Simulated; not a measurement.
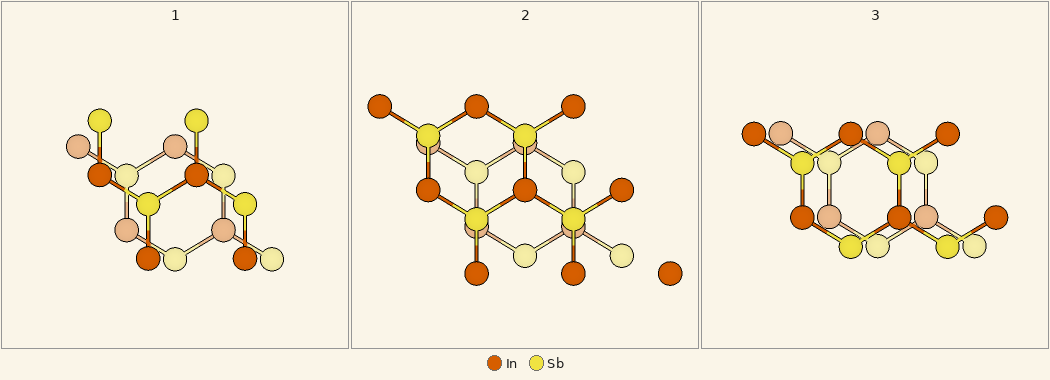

A bilayer of two InSb sheets of the honeycomb type (4 atoms in the cell). The upper layer of a bilayer is slid over the lower one; relaxed at each slide: nothing; the origin of the map has Sb4 above In1; the distance between the facing planes is held at 4.00 Å. Places are given modulo a cell vector. The map is drawn in real space over the plane of the slide. Grid: 9 × 9 points; 19 points were computed and 62 follow by symmetry. Energies: mJ/m², counted from the lowest grid point. At a held distance the lowest stacking need not be the one that binds best once the distance relaxes. The calculation used DFT PBE+D3(BJ), scalar-relativistic, plane waves, PAW. Settings: cutoff 420 eV, k-mesh 6×6×1, gaussian smearing 0.05 eV, no spin polarisation.

The numbered pictures are structures from this grid. They are seen from 5° off the normal. The lower layer is drawn fainter.

Question: Which is the most stable, and how do the others follow?

Answer: 2, at (0/9, 0/9) of the cell vectors: 0 mJ/m²; 1, at (3/9, 2/9) of the cell vectors: 44 mJ/m²; 3, at (0/9, 5/9) of the cell vectors: 77 mJ/m².

The map, with the structures marked:

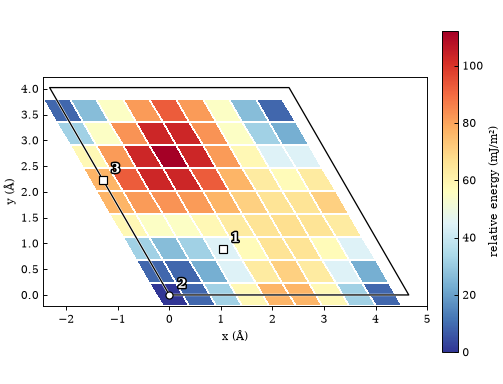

In the figure: one coloured cell a grid point, the outline of one cell of the plane.

PAW datasets: the set soft_1.

Time and hardware: the run behind this (4 atoms in its input) took 98 s (wall time) on one thread of AMD EPYC 9R45 (Zen 5). Launch command: `dft run input.yaml --threads 1 --pin off --max-ram 3072MiB --backend cpu --events-out ev --progress --plain --runs-dir out`. The host was shared with other jobs. The program was a development build.
